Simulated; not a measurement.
# Ga (Cmce): local probes and further properties

Aim: for Ga (Cmce) in the cell below, make these runs: field gradients and densities at the nuclei; the cell as listed in the source, atoms relaxed.

Method: DFT PBE, scalar-relativistic, plane waves, PAW.

**Experimental background.**

The phase meant is orthorhombic α-Ga, space group $Cmce$, stable at ambient pressure up to melting near $30\,^\circ\mathrm{C}$. All values come from reference works and serve as general checks, not fine tests.

The density of the solid is given as $5.91\ \mathrm{g\,cm^{-3}}$ [9], and the specific gravity at $20\,^\circ\mathrm{C}$ as $5.91$ [10]. The compressibility, $20\times10^{-13}\ \mathrm{cm^2\,dyn^{-1}}$ [11], corresponds to a bulk modulus of $50$ GPa, somewhat below the usual value of about $57$ GPa.

The cohesive energy is $64.8\ \mathrm{kcal\,mol^{-1}}$ [6]. The atomization enthalpy at $298.15$ K, $273.6\ \mathrm{kJ\,mol^{-1}}$ [5], is higher by between $2$ and $3\ \mathrm{kJ\,mol^{-1}}$ and includes thermal terms. The enthalpy of fusion, $80.12\ \mathrm{kJ\,kg^{-1}}$ [8], tests a model of the liquid as much as one of the crystal.

The Debye temperature is $325$ K [3]. The electronic specific heat coefficient is $0.60$ [3] or, for the normal state, $0.596\ \mathrm{mJ\,mol^{-1}\,K^{-2}}$ [7], the same within rounding. The superconducting transition is put at $1.08$ K [2], $1.083$ K [3] and $1.091$ K [4]; other forms of gallium, such as β-Ga and amorphous films, have transitions several kelvin higher.

Nuclear quadrupole resonance at $4.2$ K gives a $^{69}\mathrm{Ga}$ frequency of $11.3122$ MHz [1], a coupling $e^2Qq$ of $22.5$ MHz [1] and an asymmetry parameter of $17.9\,\%$ [1]. For spin $3/2$ the frequency follows from the other two, so these are not three independent tests. A computed field gradient must first be converted with the nuclear quadrupole moment, and only its magnitude compared.

The Ga $3d$ binding energy from X-ray photoemission is $18.5$ eV [12], on an older energy calibration. It is an electron removal energy, which a Kohn–Sham eigenvalue does not strictly represent.

Relative to a static calculation, zero-point motion lowers the cohesive energy by roughly $3\ \mathrm{kJ\,mol^{-1}}$, thermal expansion lowers the room-temperature density by roughly $1\,\%$, and electron–phonon coupling raises the electronic specific heat above its band value.

Sources

[1] a printed reference work, on nuclear quadrupole resonance data for metal compounds
[2] a printed reference work, on disorder dependence of superconducting transition temperatures
[3] a printed reference work, on magnetic transitions and superconducting properties of elements
[4] a printed reference work, on superconducting critical temperatures of elements and compounds
[5] a printed reference work, on atomization energies and heats of formation in teaching
[6] a printed reference work, on crystal bonding, cohesive energies and elasticity of elements
[7] a printed reference work, on thermodynamics and critical parameters of elemental superconductors
[8] a printed reference work, on heat storage materials for electronics cooling
[9] a printed reference work, on physical properties of inorganic compounds, iron to mercury
[10] a printed reference work, on cast iron grades and physical properties of metals
[11] a printed reference work, on pseudopotential theory of cohesion in simple metals
[12] a printed reference work, on photoelectron spectroscopy chemical shifts of metals and oxides

This is context; the session makes no direct comparison.

### 1 The starting structure

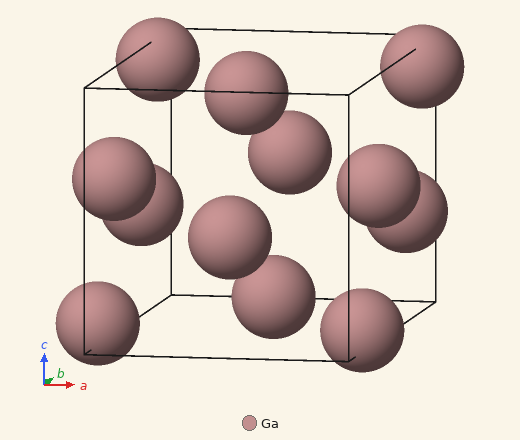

The starting structure, seen slightly off an axis (gallium pink). The cell drawn here is the conventional one.

As a file:

```
Ga
1.0
     2.29331   -3.87051    0.00000
     2.29331    3.87051    0.00000
     0.00000    0.00000    4.57908
Ga
4
Direct
  0.84358 0.15642 0.08236
  0.65642 0.34358 0.58236
  0.15642 0.84358 0.91764
  0.34358 0.65642 0.41764
```

This cell comes from an earlier session at PBE: 20.323 Å³/atom at 0.00 GPa, on a 10×10×10 mesh.

### 2 Field gradients and densities at the nuclei

Contents of input.yaml:

```yaml
crystal:
  lattice:
    - [2.2933073961, -3.870512286, 0.0]
    - [2.2933073961, 3.870512286, 0.0]
    - [0.0, 0.0, 4.5790781307]
  atoms:
    - { symbol: Ga, position: [0.8435821433, 0.1564178567, 0.0823639114] }
    - { symbol: Ga, position: [0.6564178567, 0.3435821433, 0.5823639114] }
    - { symbol: Ga, position: [0.1564178567, 0.8435821433, 0.9176360886] }
    - { symbol: Ga, position: [0.3435821433, 0.6564178567, 0.4176360886] }
basis:
  ecutwfc: 420
  ecutrho_ratio: 4
kpoints:
  mp_grid: { grid: [10, 10, 10] }
hamiltonian:
  xc: pbe
scf:
  occupations: { method: gaussian, width: 0.05 }
output:
  forces: true
  stress: true
  eigenvalues: true
  efg: { contact_densities: true, quadrupole_moments_barn: { Ga: 0.107 } }
```

Launch:

```
$ dft run input.yaml --threads 2 --pin off --max-ram 5120MiB --backend cpu --events-out ev --progress --plain --runs-dir out
```

The log of the run, shortened:

```text
Warning: RAYON_NUM_THREADS=2 ignored (pool sized by the plan → 2); use --threads N
[...]
Pseudopotentials: kind: paw
Pseudopotential: Ga, paw, valence charge 13, recommended cutoff 420 eV (normal), Ga.paw
Functional definition: PBE
[...]
Crystal: 4 atoms, lattice volume = 81.290 Å³
Basis set: ecut = 420 eV, 1593 PW (Γ), exchange–correlation on 64×64×64 points (8 copies of the dense FFT grid, shifted against one another)
Bands: 32, of which v1, the nominal top of the filled ones, is band 26 counted from 1 (25 counted from 0)
Symmetry: 8 space group operations
Space group: Cmce (ITA 64), of the structure as read, at distance tolerance 4.3e-5 Å
k-points: 186 of 1000
[...]
SCF iter   1: F=—  HF=-15132.082898 eV  |F-HF|=—  |Δ(HF+E_count)|=         —  Δρ=1.26e-3  dr2=1.31e-3  ethr=1.77e-3  ⟨swp⟩=5.9  Hψ=22838  notcnv=0  defer=9
[...]
SCF iter   7: F=-15132.081348 eV  HF=-15132.081348 eV  |F-HF|=1.46e-9  |Δ(HF+E_count)|=   4.03e-8  Δρ=4.36e-6  dr2=2.51e-8  ethr=1.92e-10  ⟨swp⟩=7.0  Hψ=23972  notcnv=0
[...]
SCF converged after 7 iterations
Free energy (F): -15132.081348 eV
[...]
E sigma→0 (E₀):  -15132.080680 eV
Entropy (-TS):   -0.001336 eV (-0.334 meV/atom)
Fermi energy:    8.529978 eV
[...]
--- Forces (eV/Å), atoms counted from 1 ---
  atom   1  Ga     0.00000000    -0.00075717    -0.00091697
  atom   2  Ga     0.00000000     0.00075717    -0.00091697
  atom   3  Ga     0.00000000     0.00075717     0.00091697
  atom   4  Ga     0.00000000    -0.00075717     0.00091697
[...]
--- Stress (GPa, compression-positive) ---
        0.005744       0.000000       0.000000
        0.000000      -0.002493       0.000000
        0.000000       0.000000      -0.006593
  P = ⅓ Tr σ = -0.0011 GPa (-0.011 kbar)
--- PAW observables at the nuclei: V_zz in 10²¹ V/m², potentials from the cell's mean, atoms counted from 1 ---
  atom   1  Ga V_zz =    -4.128757   η = 0.2024   by run symmetry: allowed   C_q = -10.6821 MHz
            electrostatic potential = -4131.764415 V   contact ρ = 187433.440172 e/Å³
  atom   2  Ga V_zz =    -4.128757   η = 0.2024   by run symmetry: allowed   C_q = -10.6821 MHz
            electrostatic potential = -4131.764415 V   contact ρ = 187433.440172 e/Å³
  atom   3  Ga V_zz =    -4.128757   η = 0.2024   by run symmetry: allowed   C_q = -10.6821 MHz
            electrostatic potential = -4131.764415 V   contact ρ = 187433.440172 e/Å³
  atom   4  Ga V_zz =    -4.128757   η = 0.2024   by run symmetry: allowed   C_q = -10.6821 MHz
            electrostatic potential = -4131.764415 V   contact ρ = 187433.440172 e/Å³
--- Band table (eV; the first three rows and the last of 186) ---
[...]
```

Run time: 11 s. Hardware: 2 threads of Arm Neoverse V2, shared host; peak memory 0.6 GiB.

In short: volume 20.323 Å³/atom, pressure 0.00 GPa, a metal on this mesh.

| site | Vzz (10²¹ V/m²) | η | isotope | CQ (MHz) |
| --- | --- | --- | --- | --- |
| Ga1 | -4.129 | 0.20 | 71Ga | -10.68 |
| Ga2 | -4.129 | 0.20 | 71Ga | -10.68 |
| Ga3 | -4.129 | 0.20 | 71Ga | -10.68 |
| Ga4 | -4.129 | 0.20 | 71Ga | -10.68 |

### 3 The cell as listed in the source

Changes to input.yaml since step 2:

```diff
@@ -2,5 +2,5 @@
   lattice:
-    - [2.2933073961, -3.870512286, 0.0]
-    - [2.2933073961, 3.870512286, 0.0]
-    - [0.0, 0.0, 4.5790781307]
+    - [2.2615, -3.8305, 0.0]
+    - [2.2615, 3.8305, 0.0]
+    - [0.0, 0.0, 4.524]
   atoms:
@@ -23,2 +23,6 @@
   eigenvalues: true
+  populations: true
   efg: { contact_densities: true, quadrupole_moments_barn: { Ga: 0.107 } }
+relax:
+  f_tol: 0.01
+  max_steps: 40
```

Launch:

```
$ dft run input.yaml --threads 2 --pin off --max-ram 5120MiB --backend cpu --events-out ev --progress --plain --runs-dir out
```

The log of the run:

```text
Warning: output.stress: scf.convergence.dr2_threshold = 1e-7 eV (the SCF's general default) is looser than the 4e-10 eV advised for a printed stress (1e-10 eV for each atom of the cell: 4). What an SCF threshold leaves in a stress goes as its square root, and in the free energy as the threshold itself, and one threshold admits the most on a small cell: of the crystals measured, under no hybrid functional and no lock of the moments, on runs that ended without the residual-converged pass, on stresses that held no estimate of that error, the worst erred by over 100 MPa in a component at 1e-7 eV an atom and by under 5 at 1e-10. Every solve of this run answers to scf.convergence.dr2_threshold, and the tensor of one is reported: a single SCF on the reported geometry and on this run's grids (its basis.xc_grid and basis.ecutrho_ratio typed), with scf.convergence.dr2_threshold at 4e-10 eV or tighter, prints it and tightens no other solve. Else set scf.convergence.dr2_threshold to 4e-10 eV or tighter. The threshold is an SCF's pass mark: one that does not reach it within its budget of iterations ends unconverged, or closes short of it on a stop that the run arms, and scf.convergence.dr2_threshold's page says what that costs each kind of run
Warning: RAYON_NUM_THREADS=2 ignored (pool sized by the plan → 2); use --threads N
Engine: dft, aarch64-unknown-linux-gnu
[... 3 set-up lines as earlier in the session ...]
  parameter kappa = 0.804
  parameter beta = 0.06672455060314922
  exchange = pbe_x(kappa = kappa, mu = beta*pi^2/3)
  correlation = pbe_c(beta = beta)
Crystal: 4 atoms, lattice volume = 78.380 Å³
Basis set: ecut = 420 eV, 1517 PW (Γ), exchange–correlation on 60×60×64 points (8 copies of the dense FFT grid, shifted against one another)
Bands: 32, of which v1, the nominal top of the filled ones, is band 26 counted from 1 (25 counted from 0)
[... 2 set-up lines as earlier in the session ...]
k-points: 186 of 1000
Non-local potential: Ga, projectors of the file, l = 0: 2, l = 1: 2, l = 2: 3, l = 3: 1
PAW form: soft (Blöchl's): semilocal exchange-correlation on the pseudo side does not see the compensation charge
PAW one-centre angular grid: Ga, 590 points (default); XC on 64 Gauss nodes
Initial density: superposition of atomic densities (neutral atoms: chi_scale 0, normalization atom), corrected by the library's trained network
Initial wavefunctions: pseudopotential atomic-orbital guess
Functional: x = pbe(κ = 0.804, μ = 0.2195149727645171), c = pbe(β = 0.06672455060314922)
SCF iter   1: F=—  HF=-15132.066810 eV  |F-HF|=—  |Δ(HF+E_count)|=         —  Δρ=1.44e-3  dr2=1.59e-3  ethr=1.77e-3  ⟨swp⟩=5.9  Hψ=23032  notcnv=0  defer=6
preconditioner: auto → Kerker (q_TF=auto, 2.548 Å⁻¹)  [metal: Δε(μ)=0.008 eV  Ē_g=16.132 eV  σ=0.050 eV  W_gap=0.09  n_scr=20 (ndim 8)  ℏωp=30.2 eV  f_vac=0.006  D(μ)=0.73/eV (n_scr^D=0)]
SCF iter   2: F=—  HF=-15132.064552 eV  |F-HF|=—  |Δ(HF+E_count)|=   2.26e-3  Δρ=9.81e-4  dr2=7.12e-4  ethr=3.06e-6  ⟨swp⟩=2.0  Hψ=11323  notcnv=0  defer=16
SCF iter   3: F=—  HF=-15132.064386 eV  |F-HF|=—  |Δ(HF+E_count)|=   1.65e-4  Δρ=5.54e-4  dr2=3.12e-4  ethr=1.37e-6  ⟨swp⟩=2.0  Hψ=9410  notcnv=0  defer=16
SCF iter   4: F=—  HF=-15132.064418 eV  |F-HF|=—  |Δ(HF+E_count)|=   3.16e-5  Δρ=2.55e-4  dr2=4.45e-5  ethr=6.01e-7  ⟨swp⟩=2.5  Hψ=10510  notcnv=0  defer=16
SCF iter   5: F=—  HF=-15132.064404 eV  |F-HF|=—  |Δ(HF+E_count)|=   1.35e-5  Δρ=1.31e-4  dr2=7.42e-6  ethr=8.56e-8  ⟨swp⟩=2.0  Hψ=10529  notcnv=0  defer=16
SCF iter   6: F=-15132.064402 eV  HF=-15132.064402 eV  |F-HF|=3.42e-7  |Δ(HF+E_count)|=   2.29e-6  Δρ=2.09e-5  dr2=2.73e-7  ethr=4.81e-9  ⟨swp⟩=7.2  Hψ=26329  notcnv=0
SCF 1 converged in 6 iterations: F = -15132.064402 eV  dr2 = 2.73e-7
relax step   1: F+E_penalty+E_count = -15132.06440181 eV  Δ(F+E_penalty+E_count) = +0.000e0 eV  max|allowed force component| = 4.717e-2 eV/Å  Δτ_max = 0.0000 Å  (6 SCF iters, dr2 threshold 2.50e-6 eV, accepted)
Initial density: handed on by an earlier stage of this run
Initial wavefunctions: those handed on with the density
iter 1 solved again at ethr=3.42e-8 eV; its pass at ethr=3.10e-3 eV (dr2=1.78e-5 eV) is discarded
SCF iter   1: F=—  HF=-15132.064726 eV  |F-HF|=—  |Δ(HF+E_count)|=         —  Δρ=2.54e-4  dr2=1.78e-5  ethr=3.42e-8  ⟨swp⟩=2.0  Hψ=17539  notcnv=0  defer=265
preconditioner: auto → Kerker (q_TF=auto, 2.548 Å⁻¹)  [metal: Δε(μ)=0.006 eV  Ē_g=16.130 eV  σ=0.050 eV  W_gap=0.06  n_scr=20 (ndim 8)  ℏωp=30.2 eV  f_vac=0.005  D(μ)=0.72/eV (n_scr^D=0)]
SCF iter   2: F=—  HF=-15132.064729 eV  |F-HF|=—  |Δ(HF+E_count)|=   3.13e-6  Δρ=1.37e-4  dr2=6.61e-6  ethr=3.42e-8  ⟨swp⟩=1.0  Hψ=5687  notcnv=0  defer=265
SCF iter   3: F=—  HF=-15132.064729 eV  |F-HF|=—  |Δ(HF+E_count)|=   4.79e-7  Δρ=2.53e-5  dr2=4.09e-7  ethr=1.27e-8  ⟨swp⟩=2.0  Hψ=10279  notcnv=0  defer=265
SCF iter   4: F=—  HF=-15132.064729 eV  |F-HF|=—  |Δ(HF+E_count)|=   2.02e-7  Δρ=1.41e-5  dr2=1.41e-7  ethr=2.67e-10  ⟨swp⟩=8.3  Hψ=25927  notcnv=0
SCF iter   5: F=-15132.064729 eV  HF=-15132.064729 eV  |F-HF|=8.13e-9  |Δ(HF+E_count)|=   2.96e-8  Δρ=3.83e-6  dr2=2.00e-8  ethr=2.67e-10  ⟨swp⟩=4.1  Hψ=20842  notcnv=0
SCF 2 converged in 5 iterations: F = -15132.064729 eV  dr2 = 2.00e-8
relax step   2: F+E_penalty+E_count = -15132.06472908 eV  Δ(F+E_penalty+E_count) = -3.273e-4 eV  max|allowed force component| = 7.181e-3 eV/Å  Δτ_max = 0.0031 Å  (5 SCF iters, dr2 threshold 1.39e-7 eV, accepted)
iter 1 solved again at ethr=3.86e-11 eV; its pass at ethr=3.10e-3 eV (dr2=2.01e-8 eV) is discarded
SCF iter   1: F=—  HF=-15132.064726 eV  |F-HF|=—  |Δ(HF+E_count)|=         —  Δρ=3.84e-6  dr2=2.01e-8  ethr=3.86e-11  ⟨swp⟩=1.0  Hψ=16368  notcnv=0
preconditioner: auto → Kerker (q_TF=auto, 2.548 Å⁻¹)  [metal: Δε(μ)=0.005 eV  Ē_g=16.130 eV  σ=0.050 eV  W_gap=0.06  n_scr=20 (ndim 8)  ℏωp=30.2 eV  f_vac=0.005  D(μ)=0.72/eV (n_scr^D=0)]
SCF iter   2: F=-15132.064729 eV  HF=-15132.064729 eV  |F-HF|=2.32e-9  |Δ(HF+E_count)|=   3.57e-6  Δρ=2.58e-6  dr2=1.07e-8  ethr=3.86e-11  ⟨swp⟩=3.5  Hψ=17025  notcnv=0
SCF 3 converged in 2 iterations: F = -15132.064729 eV  dr2 = 1.07e-8
relax step   3: F+E_penalty+E_count = -15132.06472908 eV  Δ(F+E_penalty+E_count) = -4.042e-9 eV  max|allowed force component| = 7.179e-3 eV/Å  Δτ_max = 0.0000 Å  (2 SCF iters, accepted)
SCF converged after 2 iterations
Free energy (F): -15132.064729 eV
Harris-Foulkes:  -15132.064729 eV  (|F-HF|=2.32e-9)
Internal energy: -15132.063828 eV  (E = F + TS)
E sigma→0 (E₀):  -15132.064279 eV
Entropy (-TS):   -0.000901 eV (-0.225 meV/atom)
Fermi energy:    9.008888 eV
--- Per-component energies (eV) ---
  E_band       = -179.301186
  E_kinetic    = 461.425010
  E_local      = -7596.060491  (includes V_loc(G=0)·N_el)
  E_nonlocal   = 1690.589467
  E_hartree    = 3563.048588
  E_xc         = -277.609076
  E_vxc        = -233.137599  (∫ρ·V_xc dr)
  E_paw        = -7945.487884  (= ΣΔE_a)
  E_vpaw       = -1628.216881  (= ΣTr[D̂ρ^β])
  E_aug_tail   = -0.000417  (compensation charges beyond the density's cutoff)
  E_ewald      = -5027.969026
  E_smearing   = -0.000901  (= −TS)
  E_closure    = -0.000000  (closes the sum)
  Σ components = -15132.064729   (vs F -15132.064729, Δ=0.00e0)
--- Forces (eV/Å), atoms counted from 1 ---
  atom   1  Ga     0.00000000    -0.00717886     0.00122926
  atom   2  Ga    -0.00000000     0.00717886     0.00122926
  atom   3  Ga    -0.00000000     0.00717886    -0.00122926
  atom   4  Ga     0.00000000    -0.00717886    -0.00122926
  max |Σ_I F_I| component: 0.00e0 eV/Å
--- Stress (GPa, compression-positive) ---
        1.985593       0.000000       0.000000
        0.000000       1.924137       0.000000
        0.000000       0.000000       1.840181
  P = ⅓ Tr σ = 1.9166 GPa (19.166 kbar)
--- PAW observables at the nuclei: V_zz in 10²¹ V/m², potentials from the cell's mean, atoms counted from 1 ---
  atom   1  Ga V_zz =    -4.365257   η = 0.1892   by run symmetry: allowed   C_q = -11.2940 MHz
            electrostatic potential = -4132.278113 V   contact ρ = 187432.186688 e/Å³
  atom   2  Ga V_zz =    -4.365257   η = 0.1892   by run symmetry: allowed   C_q = -11.2940 MHz
            electrostatic potential = -4132.278113 V   contact ρ = 187432.186688 e/Å³
  atom   3  Ga V_zz =    -4.365257   η = 0.1892   by run symmetry: allowed   C_q = -11.2940 MHz
            electrostatic potential = -4132.278113 V   contact ρ = 187432.186688 e/Å³
  atom   4  Ga V_zz =    -4.365257   η = 0.1892   by run symmetry: allowed   C_q = -11.2940 MHz
            electrostatic potential = -4132.278113 V   contact ρ = 187432.186688 e/Å³
--- Band table (eV; the first three rows and the last of 186) ---
  k-point 0: bands = ["-6.0767", "-6.0698", "-6.0368", "-6.0193", "-5.9990", "-5.9773", "-5.9154", "-5.8664", "-5.8404", "-5.8214", "-5.8208", "-5.8069", "-5.7962", "-5.7583", "-5.7399", "-5.6844", "-5.6365", "-5.6233", "-5.5997", "-5.5178", "-1.9905", "4.8237", "5.3310", "7.2619", "7.3154", "8.3183", "9.9562", "9.9828", "10.1354", "14.0938", "14.4055", "15.5702"]
  k-point 1: bands = ["-6.0756", "-6.0717", "-6.0310", "-6.0240", "-5.9989", "-5.9735", "-5.9178", "-5.8866", "-5.8358", "-5.8235", "-5.8208", "-5.8031", "-5.7850", "-5.7525", "-5.7493", "-5.6758", "-5.6363", "-5.6229", "-5.6005", "-5.5208", "-1.9164", "3.8154", "6.3461", "7.3284", "7.3911", "8.3695", "9.7907", "10.1538", "10.3026", "13.4322", "13.9118", "15.0692"]
  k-point 2: bands = ["-6.0808", "-6.0568", "-6.0335", "-6.0295", "-5.9982", "-5.9694", "-5.9141", "-5.9082", "-5.8614", "-5.8505", "-5.7952", "-5.7805", "-5.7733", "-5.7524", "-5.7482", "-5.6594", "-5.6353", "-5.6226", "-5.6031", "-5.5302", "-1.6940", "2.6610", "7.4786", "7.5274", "7.6156", "8.5151", "9.7387", "10.1674", "10.6917", "12.6736", "13.1085", "13.9368"]
  k-point 185: bands = ["-6.0964", "-6.0964", "-6.0184", "-6.0184", "-6.0028", "-6.0028", "-5.9519", "-5.9519", "-5.8437", "-5.8437", "-5.7619", "-5.7619", "-5.7184", "-5.7184", "-5.7030", "-5.7030", "-5.6231", "-5.6231", "-5.5751", "-5.5751", "1.4881", "1.4881", "3.7051", "3.7051", "7.7836", "7.7836", "8.1000", "8.1000", "15.7249", "15.7249", "16.9016", "16.9016"]
--- Relaxed structure (3 steps of the walk, 3 accepted, 0 SCFs on fresh bases) ---
  F+E_penalty+E_count = -15132.06472908 eV   max|allowed force component| = 7.179e-3 eV/Å
  atoms:
    - { symbol: Ga, position: [0.8439770163100686, 0.15602298368993123, 0.08246113988496312] }
    - { symbol: Ga, position: [0.6560229836899313, 0.3439770163100686, 0.5824611398849631] }
    - { symbol: Ga, position: [0.15602298368993123, 0.8439770163100686, 0.9175388601150368] }
    - { symbol: Ga, position: [0.3439770163100686, 0.6560229836899313, 0.4175388601150368] }
--- Löwdin populations: 4 sites ---
  site symbol       q [e]
     0     Ga     12.9817
     1     Ga     12.9817
     2     Ga     12.9817
     3     Ga     12.9817
  spilling = 0.001408 (of n_electrons = 52.000000)
```

Wall time 32 s (2 threads of Arm Neoverse V2, shared host); peak memory 0.62 GiB.

The steps of the relaxation:

```csv
step,energy from step 1 (meV/atom),largest force component (eV/Å)
1,0.0,0.047
2,-0.1,0.007
3,-0.1,0.007
```

Step 1 is the start.

In short: volume 19.595 Å³/atom, pressure 1.92 GPa, a metal on this mesh.

```
site  Vzz (10²¹ V/m²)     η  isotope  CQ (MHz)
 Ga1           -4.365  0.19     71Ga    -11.29
 Ga2           -4.365  0.19     71Ga    -11.29
 Ga3           -4.365  0.19     71Ga    -11.29
 Ga4           -4.365  0.19     71Ga    -11.29
```

### 4 What came out

```
                            quantity                     value
              largest field gradient  -4.13 × 10²¹ V/m² at Ga1
largest field gradient (listed cell)  -4.37 × 10²¹ V/m² at Ga1
         pressure at the listed cell                   1.9 GPa
```

What this shows: At the listed cell this level shows 1.9 GPa: it wants a larger volume, 20.32 against 19.59 Å³/atom.
